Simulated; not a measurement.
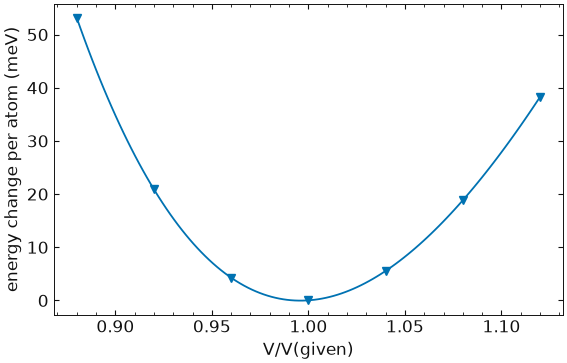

Plotted: energy change per atom against V/V(given).

Calculation: plane-wave DFT, scalar-relativistic PAW made under PBE with cores redone for the functional, no dispersion; the given relaxed cell is scaled uniformly, energy at zero smearing counts from the unscaled cell, pressure at the given Fermi-Dirac smearing is positive in compression. Level: BLYP, no spin polarisation.

### For which of these solids was it computed?
A. Na, P6/mmm (No. 191), 37.7 Å³/atom
B. Si, Im-3m (No. 229), 16.4 Å³/atom
C. Mo, P6_3/mmc (No. 194), 16.8 Å³/atom

B, Si: energy change per atom from 0.00 meV to 53.13 meV, V0 16.37 Å³/atom, B0 60.5 GPa. The others give: Mo, energy change per atom from 0 meV to 199 meV, V0 16.76 Å³/atom, B0 215 GPa; Na, energy change per atom from 0.00 meV to 14.10 meV, V0 37.66 Å³/atom, B0 6.95 GPa.

Run times: 21 timed runs behind this (BLYP equation of state) took 0.7 to 1.9 s of wall time each (median 1.2 s), on 2 threads of various AMD EPYC and Intel Xeon processors. The hosts were shared, and the program was a development build.
